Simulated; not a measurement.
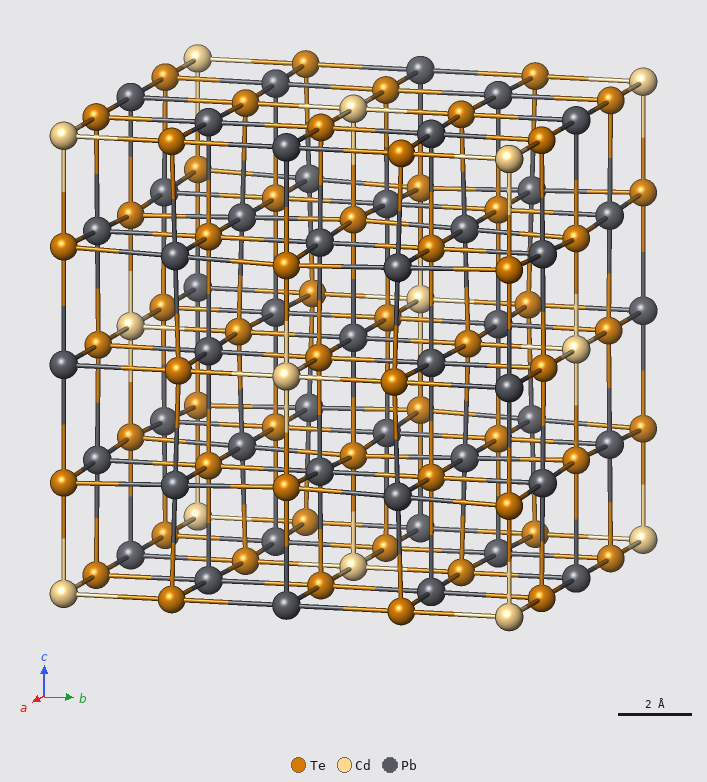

Figure 1. The structure (ball-and-stick view of the cell 4 times as large as that of the calculation, set on its symmetry axes, seen slightly off an axis).

## Run report: CdPb7Te8, single-point calculation (part 1 of 2)

The run: single-point calculation of CdPb7Te8 (16 atoms in the cell). Method and program: DFT PBEsol, scalar-relativistic, plane waves, PAW, no spin polarisation.

The structure was built on a prototype by a generator; it need not be a known phase.

What the program printed:
```
scf.n_extra_bands = 11 over 123 filled bands (N_el = 246.0): the run solves 134 bands
Engine: dft, aarch64-unknown-linux-gnu
Pseudopotentials: kind: paw
Pseudopotential: Te, paw, valence charge 16, recommended cutoff 420 eV (normal), Te.paw
Pseudopotential: Cd, paw, valence charge 20, recommended cutoff 420 eV (normal), Cd.paw
Pseudopotential: Pb, paw, valence charge 14, recommended cutoff 420 eV (normal), Pb.paw
Functional definition: PBEsol
  exchange = pbesol_x
  correlation = pbesol_c
Crystal: 16 atoms, lattice volume = 521.465 Å³
Basis set: ecut = 420 eV, 10081 PW (Γ), exchange–correlation on 128×128×128 points (8 copies of the dense FFT grid, shifted against one another)
Bands: 134, of which v1, the nominal top of the filled ones, is band 123 counted from 1 (122 counted from 0)
Symmetry: 48 space group operations
Space group: Fm-3m (ITA 225), of the structure as read, at distance tolerance 8.0e-5 Å
k-points: 16 of 216
Non-local potential: Te, projectors of the file, l = 0: 2, l = 1: 2, l = 2: 2, l = 3: 2
Non-local potential: Cd, projectors of the file, l = 0: 3, l = 1: 2, l = 2: 2, l = 3: 1
Non-local potential: Pb, projectors of the file, l = 0: 2, l = 1: 2, l = 2: 2, l = 3: 2
PAW form: soft (Blöchl's): semilocal exchange-correlation on the pseudo side does not see the compensation charge
PAW frozen core: Te, regenerated for the run's functional, and the local potential with it (the file was generated under x = pbe(κ = 0.804, μ = 0.2195149727645171), c = pbe(β = 0.06672455060314922))
PAW frozen core: Cd, regenerated for the run's functional, and the local potential with it (the file was generated under x = pbe(κ = 0.804, μ = 0.2195149727645171), c = pbe(β = 0.06672455060314922))
PAW frozen core: Pb, regenerated for the run's functional, and the local potential with it (the file was generated under x = pbe(κ = 0.804, μ = 0.2195149727645171), c = pbe(β = 0.06672455060314922))
PAW one-centre angular grid: Te, 590 points (default); XC on 64 Gauss nodes
PAW one-centre angular grid: Cd, 590 points (default); XC on 64 Gauss nodes
PAW one-centre angular grid: Pb, 590 points (default); XC on 64 Gauss nodes
Initial density: superposition of atomic densities (neutral atoms: chi_scale 0, normalization atom), corrected by the library's trained network
Initial wavefunctions: pseudopotential atomic-orbital guess
Functional: x = pbesol(κ = 0.804, μ = 0.12345679012345678), c = pbesol(β = 0.046)
SCF iter   1: F=—  HF=-145686.299699 eV  |F-HF|=—  |Δ(HF+E_count)|=         —  Δρ=2.69e-3  dr2=7.45e-2  ethr=1.77e-3  ⟨swp⟩=6.8  Hψ=8543  notcnv=0
preconditioner: auto → Resta (q_TF=auto, 2.407 Å⁻¹)  ε∞=3.7  [insulator: Δε(μ)=0.349 eV  Ē_g=12.378 eV  σ=0.010 eV  W_gap=1.00  n_scr=112 (ndim 8)  ℏωp=20.4 eV  f_vac=0.015  D(μ)=0.00/eV (n_scr^D=0)  ε∞_Penn≈3.7]
SCF iter   2: F=—  HF=-145686.281905 eV  |F-HF|=—  |Δ(HF+E_count)|=   1.78e-2  Δρ=1.14e-3  dr2=1.22e-2  ethr=3.03e-5  ⟨swp⟩=3.1  Hψ=4034  notcnv=0  defer=68
SCF iter   3: F=—  HF=-145686.279446 eV  |F-HF|=—  |Δ(HF+E_count)|=   2.46e-3  Δρ=3.19e-4  dr2=9.11e-4  ethr=4.96e-6  ⟨swp⟩=2.2  Hψ=3383  notcnv=0  defer=68
SCF iter   4: F=—  HF=-145686.279473 eV  |F-HF|=—  |Δ(HF+E_count)|=   2.67e-5  Δρ=1.19e-4  dr2=9.49e-5  ethr=3.70e-7  ⟨swp⟩=2.0  Hψ=2670  notcnv=0  defer=68
SCF iter   5: F=—  HF=-145686.279130 eV  |F-HF|=—  |Δ(HF+E_count)|=   3.43e-4  Δρ=3.62e-5  dr2=8.99e-6  ethr=3.86e-8  ⟨swp⟩=2.0  Hψ=4048  notcnv=0  defer=68
SCF iter   6: F=—  HF=-145686.279133 eV  |F-HF|=—  |Δ(HF+E_count)|=   3.14e-6  Δρ=1.20e-5  dr2=9.25e-7  ethr=3.65e-9  ⟨swp⟩=2.0  Hψ=4044  notcnv=0  defer=68
SCF iter   7: F=-145686.279134 eV  HF=-145686.279134 eV  |F-HF|=2.23e-8  |Δ(HF+E_count)|=   4.18e-7  Δρ=3.58e-6  dr2=5.62e-8  ethr=4.07e-11  ⟨swp⟩=15.8  Hψ=19322  notcnv=0
SCF 1 converged in 7 iterations: F = -145686.279134 eV  dr2 = 5.62e-8
  greatest PAW one-centre occupation: 1.000 electrons in one spin orbital (limit 2), on the Cd atom at site 8 (counted from 0), in its partial waves of l = 0
```

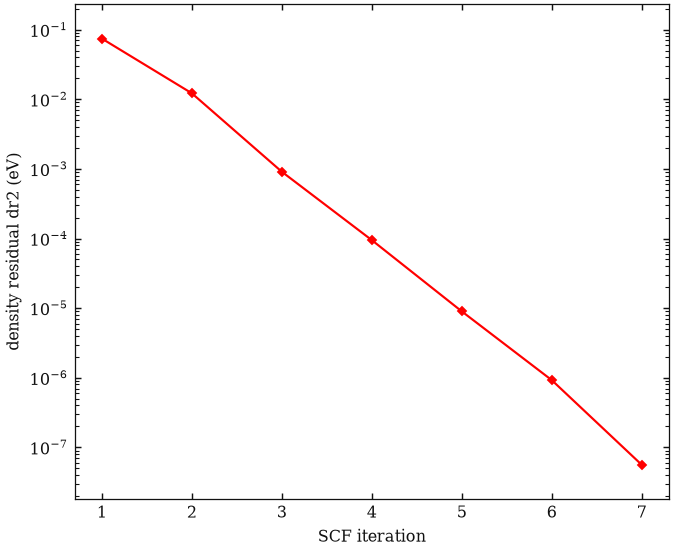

Figure 2. Convergence of the self-consistent field: density residual dr2 against the SCF iteration. The residual falls at every step.

```
NSCF: frozen V_eff on 2 k-points
SCF converged after 7 iterations
Free energy (F): -145686.279134 eV
Harris-Foulkes:  -145686.279134 eV  (|F-HF|=2.23e-8)
Internal energy: -145686.279134 eV  (E = F + TS)
E sigma→0 (E₀):  -145686.279134 eV
Fermi energy:    9.183109 eV
--- Per-component energies (eV) ---
  E_band       = -2914.171296
  E_kinetic    = 3968.848011
  E_local      = -21647.682769  (includes V_loc(G=0)·N_el)
  E_nonlocal   = 39.400255
  E_hartree    = 11314.064921
  E_xc         = -2698.839757
  E_vxc        = -1987.096802  (∫ρ·V_xc dr)
  E_paw        = -112473.312497  (= ΣΔE_a)
  E_vpaw       = -5915.787324  (= ΣTr[D̂ρ^β])
  E_aug_tail   = -0.001121  (compensation charges beyond the density's cutoff)
  E_ewald      = -24192.531474
  E_core_change = 3.775297  (= ΣΔE_core)
  E_smearing   = -0.000000  (= −TS)
  E_closure    = -0.000000  (closes the sum)
  Σ components = -145686.279134   (vs F -145686.279134, Δ=0.00e0)
--- Forces (eV/Å), atoms counted from 1 ---
  atom   1  Te     0.00000000    -0.00000000     0.00000000
  atom   2  Te    -0.00000000    -0.00000000     0.00255687
  atom   3  Te     0.00000000     0.00255687    -0.00000000
  atom   4  Te    -0.00255687     0.00000000     0.00000000
  atom   5  Te     0.00255687    -0.00000000     0.00000000
  atom   6  Te    -0.00000000    -0.00255687     0.00000000
  atom   7  Te     0.00000000    -0.00000000    -0.00255687
  atom   8  Te     0.00000000     0.00000000     0.00000000
  atom   9  Cd     0.00000000     0.00000000    -0.00000000
  atom  10  Pb    -0.00000000    -0.00000000     0.00000000
  atom  11  Pb    -0.00000000     0.00000000    -0.00000000
  atom  12  Pb    -0.00000000    -0.00000000     0.00000000
  atom  13  Pb    -0.00000000    -0.00000000    -0.00000000
  atom  14  Pb    -0.00000000    -0.00000000    -0.00000000
  atom  15  Pb    -0.00000000    -0.00000000    -0.00000000
  atom  16  Pb    -0.00000000    -0.00000000    -0.00000000
  max |Σ_I F_I| component: 1.30e-18 eV/Å
--- Stress (GPa, compression-positive) ---
        0.015681      -0.000000       0.000000
        0.000000       0.015681      -0.000000
        0.000000      -0.000000       0.015681
  P = ⅓ Tr σ = 0.0157 GPa (0.157 kbar)
--- Band table (eV; the first three rows and the last of 16) ---
  k-point 0: bands = ["-93.3718", "-54.4663", "-54.4663", "-54.4663", "-27.2538", "-27.2538", "-27.2535", "-27.2534", "-27.2534", "-27.2534", "-27.2531", "-27.2529", "-27.2529", "-27.2529", "-27.2529", "-27.2529", "-27.2480", "-27.2480", "-27.2480", "-27.2474", "-27.2474", "-27.2474", "-27.2472", "-27.2472", "-27.2472", "-27.2468", "-27.2467", "-27.2467", "-27.2467", "-27.2466", "-27.2466", "-27.2466", "-27.2465", "-27.2465", "-27.2430", "-27.2430", "-27.2427", "-27.2427", "-27.2359", "-27.2359", "-27.2359", "-27.2359", "-27.2359", "-27.2359", "-7.8928", "-7.8928", "-7.8622", "-7.8622", "-7.8622", "-7.7883", "-7.7514", "-7.7514", "-7.7288", "-7.7288", "-7.7288", "-7.7268", "-7.7268", "-7.7268", "-7.7050", "-7.7050", "-7.7042", "-7.7042", "-7.7042", "-7.6968", "-7.6953", "-7.6890", "-7.6890", "-7.6890", "-7.6835", "-7.6835", "-7.6835", "-7.6819", "-7.6819", "-7.6777", "-7.6777", "-7.6777", "-7.6670", "-7.6670", "-7.6670", "-3.2159", "-1.8107", "-1.7507", "-1.7507", "-1.7507", "-1.6176", "-1.6176", "-1.4029", "0.1887", "0.1887", "0.1887", "0.6272", "0.6272", "0.6871", "0.6871", "0.6871", "0.8329", "1.6886", "1.6886", "2.9287", "4.3113", "4.3113", "4.3113", "5.4696", "6.0189", "6.0189", "6.0189", "6.1969", "6.1969", "6.1969", "7.6292", "7.6292", "7.6292", "8.0290", "8.0290", "8.0290", "8.0445", "8.0445", "8.0445", "8.2685", "8.2685", "9.0364", "9.0364", "9.0364", "9.6112", "9.7221", "9.7221", "9.7221", "10.1610", "10.1610", "10.1833", "10.1833", "10.1833", "10.7758", "10.7758"]
  k-point 1: bands = ["-93.3718", "-54.4663", "-54.4663", "-54.4663", "-27.2538", "-27.2538", "-27.2534", "-27.2534", "-27.2534", "-27.2534", "-27.2531", "-27.2529", "-27.2529", "-27.2529", "-27.2529", "-27.2529", "-27.2480", "-27.2480", "-27.2480", "-27.2475", "-27.2474", "-27.2474", "-27.2473", "-27.2473", "-27.2472", "-27.2468", "-27.2468", "-27.2468", "-27.2468", "-27.2466", "-27.2466", "-27.2466", "-27.2466", "-27.2466", "-27.2430", "-27.2430", "-27.2427", "-27.2427", "-27.2359", "-27.2359", "-27.2359", "-27.2359", "-27.2359", "-27.2359", "-7.8922", "-7.8922", "-7.8621", "-7.8621", "-7.8621", "-7.7841", "-7.7499", "-7.7499", "-7.7307", "-7.7301", "-7.7301", "-7.7265", "-7.7253", "-7.7253", "-7.7064", "-7.7064", "-7.7034", "-7.7028", "-7.7028", "-7.6986", "-7.6946", "-7.6902", "-7.6883", "-7.6883", "-7.6843", "-7.6835", "-7.6835", "-7.6822", "-7.6822", "-7.6791", "-7.6791", "-7.6772", "-7.6685", "-7.6685", "-7.6680", "-3.1551", "-1.9557", "-1.7677", "-1.7511", "-1.7511", "-1.6301", "-1.6301", "-1.4344", "0.2659", "0.2659", "0.3973", "0.6220", "0.6220", "0.6895", "0.6895", "0.7047", "0.8821", "1.5663", "1.5663", "2.7546", "4.4522", "4.4873", "4.4873", "5.2526", "6.0992", "6.1335", "6.1335", "6.2876", "6.2876", "6.4085", "7.4700", "7.5067", "7.5067", "7.6814", "7.6814", "7.7611", "7.8154", "7.8450", "7.8450", "8.0985", "8.0985", "8.4367", "8.4367", "8.7480", "9.9163", "10.0964", "10.2264", "10.2264", "10.3683", "10.4187", "10.4187", "10.5791", "10.8786", "10.8786", "11.1574"]
```

Cost: the run behind this (16 atoms in its input) took 31 s (wall time) on 4 threads of Arm Neoverse V2, with a peak memory of 2.2 GiB. Command: `dft run input.yaml --threads 4 --pin off --max-ram 10240MiB --backend cpu --events-out ev --progress --plain --runs-dir out`. The host was shared, so the time is rough. The program was a development build.
